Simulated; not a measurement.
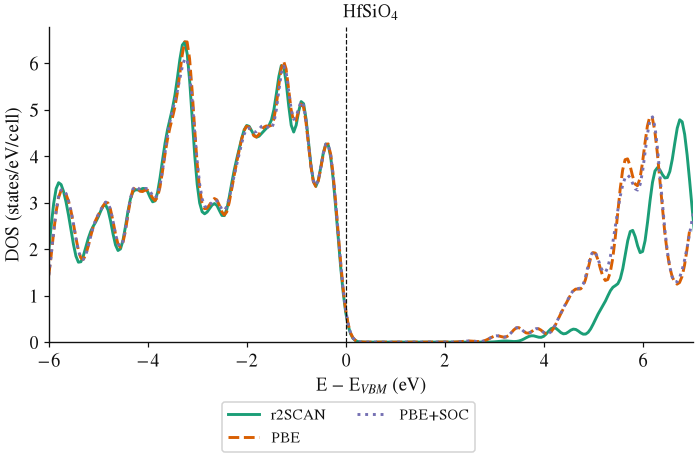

Total densities of states of HfSiO4, space group P-4m2, 6 atoms in the cell, tetragonal host type, by three methods on the same cell. The curves are built from the levels of the k mesh with Gaussians 0.3 eV wide, which also blur the band edges. Each is counted from its own valence-band top.

Q: How do the methods compare?

A: r2SCAN gives a gap of 3.22 eV, PBE gives a gap of 2.49 eV and PBE+SOC gives a gap of 2.49 eV.

Settings. r2SCAN: DFT, r2SCAN, plane waves, PAW, no spin polarisation, 8×8×4 k mesh, 500 eV cutoff. PBE: DFT, PBE, plane waves, PAW, no spin polarisation, 8×8×4 k mesh, 420 eV cutoff, Fermi-Dirac smearing of 0.02 eV. PBE+SOC: DFT, PBE with spin-orbit coupling, plane waves, PAW, 8×8×4 k mesh, 420 eV cutoff.

Run times: 3 timed runs behind this (inputs of 6 atoms) took 4.9 to 21 s of wall time each, on 4 threads of Arm Neoverse V1. The machines were shared with other jobs. The program was a development build.
